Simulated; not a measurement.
**Two runs on LaGa$_{6}$**

System: LaGa$_{6}$ (Pm-3m, 7 atoms in the cell).
Method of run A: DFT with PBE, PAW plane waves, no spin polarisation.

The structure is a generated one, with these elements put on the sites of a known structure type; it need not be a known phase. Text and figures count atoms from 1; the logs count them from 0 in places.

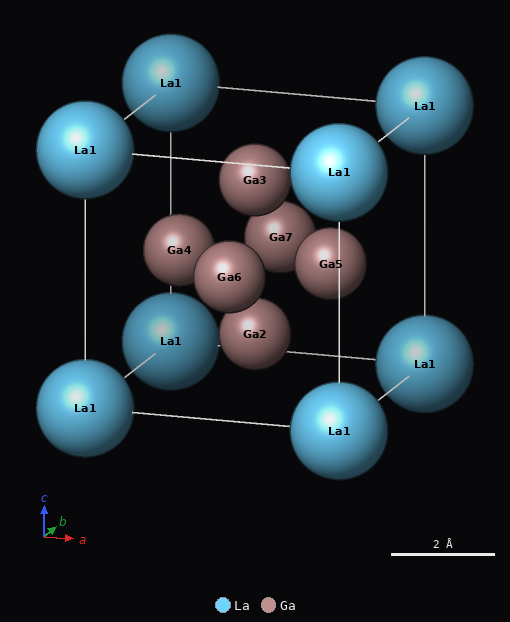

Fig. 1: The structure as given in the input (spheres-only view of the cell of the calculation, seen slightly off an axis; atoms are numbered from 1 in the order of the input).

## The input, run A
```yaml
crystal:
  lattice:
    - [5.247434, 0.0, 0.0]
    - [0.0, 5.247434, 0.0]
    - [0.0, 0.0, 5.247434]
  atoms:
    - { symbol: La, position: [0.0, 0.0, 0.0] }
    - { symbol: Ga, position: [0.5, 0.5, 0.2021] }
    - { symbol: Ga, position: [0.5, 0.5, 0.7979] }
    - { symbol: Ga, position: [0.2021, 0.5, 0.5] }
    - { symbol: Ga, position: [0.7979, 0.5, 0.5] }
    - { symbol: Ga, position: [0.5, 0.2021, 0.5] }
    - { symbol: Ga, position: [0.5, 0.7979, 0.5] }
  symmetry: { tolerance: 0.0003 }
kpoints:
  mp_grid: { grid: [4, 4, 4], shift: [0, 0, 0] }
magnetization:
  spin_polarized: false
scf:
  occupations: { method: methfessel_paxton, width: 0.0493 }
hamiltonian:
  pseudopotentials: { kind: paw }
  xc: pbe
basis:
  ecutwfc: 420
output:
  forces: true
  stress: true
  eigenvalues: true
relax:
  max_steps: 40
  cell: {}
```

Launched with:
```bash
dft run input.yaml --threads 1 --pin off --max-ram 2560MiB --backend cpu --events-out ev --progress --plain --runs-dir out
```

Hardware: 1 thread of Intel Xeon (Sapphire Rapids), 64 GiB of memory available, shared host.

## Output, shortened to warnings, some set-up lines, iterations and results (run A)
```
Basis set: ecut = 420 eV, 2801 PW (Γ), exchange–correlation on 72×72×72 points (8 copies of the dense FFT grid, shifted against one another)
Symmetry: 48 space group operations
k-points: 10 of 64
Initial density: superposition of atomic densities (neutral atoms: chi_scale 0, normalization atom), corrected by the library's trained network
[...]
SCF iter   1: F=—  HF=-28941.110263 eV  |F-HF|=—  |Δ(HF+E_count)|=         —  Δρ=4.14e-3  dr2=9.51e-2  ethr=1.77e-3  ⟨swp⟩=6.5  Hψ=2193  notcnv=0
SCF iter   2: F=—  HF=-28941.098660 eV  |F-HF|=—  |Δ(HF+E_count)|=   1.16e-2  S|Δr|=    0.00e0  Δρ=2.58e-3  dr2=3.95e-2  ethr=1.07e-4  ⟨swp⟩=1.3  Hψ=634  notcnv=0  defer=1
SCF iter   3: F=—  HF=-28941.092411 eV  |F-HF|=—  |Δ(HF+E_count)|=   6.25e-3  S|Δr|=    0.00e0  Δρ=1.13e-3  dr2=1.95e-3  ethr=4.44e-5  ⟨swp⟩=2.0  Hψ=999  notcnv=0  defer=1
SCF iter   4: F=—  HF=-28941.091157 eV  |F-HF|=—  |Δ(HF+E_count)|=   1.25e-3  S|Δr|=    0.00e0  Δρ=4.24e-4  dr2=3.23e-4  ethr=2.19e-6  ⟨swp⟩=2.0  Hψ=946  notcnv=0  defer=1
SCF iter   5: F=—  HF=-28941.091128 eV  |F-HF|=—  |Δ(HF+E_count)|=   2.94e-5  S|Δr|=    0.00e0  Δρ=1.31e-4  dr2=7.33e-5  ethr=3.63e-7  ⟨swp⟩=2.0  Hψ=964  notcnv=0  defer=1
[... 87 lines ...]
SCF iter   7: F=—  HF=-28946.392081 eV  |F-HF|=—  |Δ(HF+E_count)|=   3.83e-9  S|Δr|=    0.00e0  Δρ=7.79e-7  dr2=2.83e-9  ethr=2.17e-11  ⟨swp⟩=2.0  Hψ=944  notcnv=0
SCF iter   8: F=—  HF=-28946.392081 eV  |F-HF|=—  |Δ(HF+E_count)|=   1.16e-9  S|Δr|=    0.00e0  Δρ=1.92e-7  dr2=1.10e-10  ethr=3.18e-12  ⟨swp⟩=3.0  Hψ=1015  notcnv=0
SCF iter   9: F=-28946.392081 eV  HF=-28946.392081 eV  |F-HF|=1.09e-11  |Δ(HF+E_count)|=  1.06e-10  S|Δr|=    0.00e0  Δρ=7.29e-8  dr2=1.79e-11  ethr=1.00e-12  ⟨swp⟩=4.2  …
SCF 10 converged in 9 iterations: F = -28946.392081 eV  dr2 = 1.79e-11
relax step  10: F+E_penalty+E_count = -28946.39208098 eV  Δ(F+E_penalty+E_count) = -7.855e-4 eV  max|allowed force component| = 9.059e-4 eV/Å  Δτ_max = 0.0000 Å  P = -0.038 …
basis re-selected at this cell: Δ(F+E_penalty+E_count) = -7.855e-4 eV, ΔP = -0.008 GPa vs the last step (what re-selecting the basis moved, of the pressure what is left beyond the Pulay correction that the steps carried, after the strain that the cell walked since its last selection, with what the …
SCF converged after 9 iterations
Stability not checked: this state was not tested for a lower state beside it, because cold or Methfessel-Paxton smearing, or corrected tetrahedra, fill the levels in a way that the test cannot read (fill_not_monotonic; see scf.lower_state_search)
Free energy (F): -28946.392081 eV
Harris-Foulkes:  -28946.392081 eV  (|F-HF|=1.09e-11)
Internal energy: -28946.393419 eV  (E = F + TS)
E sigma→0 (E₀):  -28946.392415 eV
Entropy (-TS):   0.001338 eV (0.191 meV/atom)
Fermi energy:    6.805117 eV
--- Per-component energies (eV) ---
  E_band       = -563.383848
  E_kinetic    = 876.660732
  E_local      = -16141.988389  (includes V_loc(G=0)·N_el)
  E_nonlocal   = 2637.796844
  E_hartree    = 7532.736163
  E_xc         = -550.022053
  E_vxc        = -489.994570  (∫ρ·V_xc dr)
  E_paw        = -17339.281883  (= ΣΔE_a)
  E_vpaw       = -2511.330232  (= ΣTr[D̂ρ^β])
  E_aug_tail   = -0.000661  (compensation charges beyond the density's cutoff)
  E_ewald      = -5962.294173
  E_smearing   = 0.001338  (= −TS)
  E_closure    = 0.000000  (closes the sum)
  Σ components = -28946.392081   (vs F -28946.392081, Δ=0.00e0)
--- Forces (eV/Å), atoms counted from 1 ---
  atom   1  La    -0.00000000    -0.00000000    -0.00000000
  atom   2  Ga     0.00000000     0.00000000    -0.00090588
  atom   3  Ga     0.00000000    -0.00000000     0.00090588
  atom   4  Ga    -0.00090588    -0.00000000     0.00000000
  atom   5  Ga     0.00090588     0.00000000    -0.00000000
  atom   6  Ga     0.00000000    -0.00090588     0.00000000
  atom   7  Ga    -0.00000000     0.00090588    -0.00000000
  max |Σ_I F_I| component: 2.23e-17 eV/Å
--- Stress (GPa, compression-positive) ---
       -0.038206       0.000000      -0.000000
        0.000000      -0.038206      -0.000000
       -0.000000      -0.000000      -0.038206
  P = ⅓ Tr σ = -0.0382 GPa (-0.382 kbar)
--- Relaxed structure (8 steps of the walk, 8 accepted, 2 SCFs on fresh bases) ---
[...]
```

The input of run B differs as follows (lines with − go, lines with + come):
```diff
+  n_extra_bands: 4
-  xc: pbe
+  xc: revpbe
```

How does run B compare with run A?

The total energies belong to different methods, so their difference says nothing on which is more stable or more accurate. The volume per atom goes from 29.33 to 30.05 Å³. The functional changes from PBE to revPBE. The SCF takes 79 iterations over all geometry steps against 77.

## Output, shortened to warnings, some set-up lines, iterations and results (run B)
```
Basis set: ecut = 420 eV, 2801 PW (Γ), exchange–correlation on 72×72×72 points (8 copies of the dense FFT grid, shifted against one another)
Symmetry: 48 space group operations
k-points: 10 of 64
Initial density: superposition of atomic densities (neutral atoms: chi_scale 0, normalization atom), corrected by the library's trained network
[...]
SCF iter   1: F=—  HF=-28971.422973 eV  |F-HF|=—  |Δ(HF+E_count)|=         —  Δρ=4.28e-3  dr2=8.78e-2  ethr=1.77e-3  ⟨swp⟩=6.4  Hψ=2004  notcnv=0
SCF iter   2: F=—  HF=-28971.411126 eV  |F-HF|=—  |Δ(HF+E_count)|=   1.18e-2  S|Δr|=    0.00e0  Δρ=2.62e-3  dr2=2.40e-2  ethr=9.86e-5  ⟨swp⟩=3.2  Hψ=1048  notcnv=0
SCF iter   3: F=—  HF=-28971.406737 eV  |F-HF|=—  |Δ(HF+E_count)|=   4.39e-3  S|Δr|=    0.00e0  Δρ=1.78e-3  dr2=1.21e-2  ethr=2.70e-5  ⟨swp⟩=2.7  Hψ=989  notcnv=0
SCF iter   4: F=—  HF=-28971.405316 eV  |F-HF|=—  |Δ(HF+E_count)|=   1.42e-3  S|Δr|=    0.00e0  Δρ=4.63e-4  dr2=3.30e-4  ethr=1.35e-5  ⟨swp⟩=2.2  Hψ=626  notcnv=0
SCF iter   5: F=—  HF=-28971.405318 eV  |F-HF|=—  |Δ(HF+E_count)|=   1.56e-6  S|Δr|=    0.00e0  Δρ=2.75e-4  dr2=1.33e-4  ethr=3.71e-7  ⟨swp⟩=2.0  Hψ=979  notcnv=0
[... 89 lines ...]
SCF iter   8: F=—  HF=-28977.265540 eV  |F-HF|=—  |Δ(HF+E_count)|=   3.21e-9  S|Δr|=    0.00e0  Δρ=1.25e-6  dr2=3.58e-9  ethr=3.30e-11  ⟨swp⟩=2.2  Hψ=899  notcnv=0
SCF iter   9: F=—  HF=-28977.265540 eV  |F-HF|=—  |Δ(HF+E_count)|=   4.51e-9  S|Δr|=    0.00e0  Δρ=5.34e-7  dr2=9.10e-10  ethr=4.02e-12  ⟨swp⟩=2.3  Hψ=947  notcnv=0
SCF iter  10: F=-28977.265540 eV  HF=-28977.265540 eV  |F-HF|=1.82e-11  |Δ(HF+E_count)|=  3.64e-12  S|Δr|=    0.00e0  Δρ=1.02e-7  dr2=4.38e-11  ethr=1.00e-12  ⟨swp⟩=3.0  …
SCF 10 converged in 10 iterations: F = -28977.265540 eV  dr2 = 4.38e-11
relax step  10: F+E_penalty+E_count = -28977.26553962 eV  Δ(F+E_penalty+E_count) = -1.035e-3 eV  max|allowed force component| = 3.572e-3 eV/Å  Δτ_max = 0.0000 Å  P = -0.020 …
basis re-selected at this cell: Δ(F+E_penalty+E_count) = -1.035e-3 eV, ΔP = -0.010 GPa vs the last step (what re-selecting the basis moved, of the pressure what is left beyond the Pulay correction that the steps carried, after the strain that the cell walked since its last selection, with what the …
SCF converged after 10 iterations
Stability not checked: this state was not tested for a lower state beside it, because cold or Methfessel-Paxton smearing, or corrected tetrahedra, fill the levels in a way that the test cannot read (fill_not_monotonic; see scf.lower_state_search)
Free energy (F): -28977.265540 eV
Harris-Foulkes:  -28977.265540 eV  (|F-HF|=1.82e-11)
Internal energy: -28977.267199 eV  (E = F + TS)
E sigma→0 (E₀):  -28977.265954 eV
Entropy (-TS):   0.001659 eV (0.237 meV/atom)
Fermi energy:    6.684848 eV
--- Per-component energies (eV) ---
  E_band       = -573.833922
  E_kinetic    = 874.304442
  E_local      = -16220.192428  (includes V_loc(G=0)·N_el)
  E_nonlocal   = 2637.422102
  E_hartree    = 7565.020566
  E_xc         = -549.179780
  E_vxc        = -487.374510  (∫ρ·V_xc dr)
  E_paw        = -17370.722730  (= ΣΔE_a)
  E_vpaw       = -2508.033301  (= ΣTr[D̂ρ^β])
  E_aug_tail   = -0.000760  (compensation charges beyond the density's cutoff)
  E_ewald      = -5913.342576
  E_core_change = -0.576035  (= ΣΔE_core)
  E_smearing   = 0.001659  (= −TS)
  E_closure    = -0.000000  (closes the sum)
  Σ components = -28977.265540   (vs F -28977.265540, Δ=0.00e0)
--- Forces (eV/Å), atoms counted from 1 ---
  atom   1  La     0.00000000    -0.00000000     0.00000000
  atom   2  Ga     0.00000000    -0.00000000    -0.00357219
  atom   3  Ga    -0.00000000    -0.00000000     0.00357219
  atom   4  Ga    -0.00357219     0.00000000    -0.00000000
  atom   5  Ga     0.00357219    -0.00000000     0.00000000
  atom   6  Ga    -0.00000000    -0.00357219    -0.00000000
  atom   7  Ga     0.00000000     0.00357219     0.00000000
  max |Σ_I F_I| component: 8.67e-18 eV/Å
--- Stress (GPa, compression-positive) ---
       -0.020389      -0.000000       0.000000
       -0.000000      -0.020389      -0.000000
       -0.000000      -0.000000      -0.020389
  P = ⅓ Tr σ = -0.0204 GPa (-0.204 kbar)
--- Relaxed structure (8 steps of the walk, 8 accepted, 2 SCFs on fresh bases) ---
[...]
```

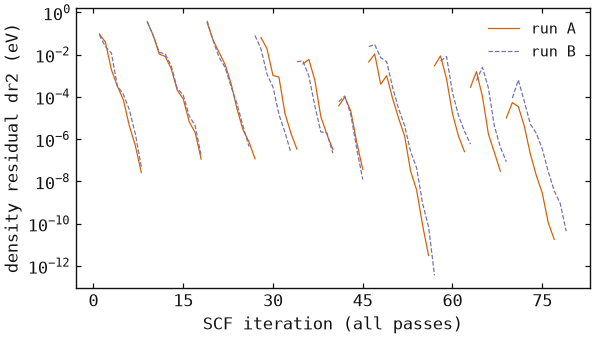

Fig. 2: Convergence of the two runs: density residual dr2 against the SCF iteration. A break in a curve parts two SCF passes. Run A takes 77 iterations in all, and run B takes 79.

## The two runs side by side

```csv
quantity,run A,run B
outcome,converged,converged
free energy per atom (eV),−4135.1989,−4139.6094
pressure (GPa),−0.04,−0.02
volume per atom (Å³),29.33,30.05
largest force (eV/Å),0.001,0.004
SCF iterations,77,79
irreducible k-points,10,10
wall time (shared host),1.8 min,83 s
```
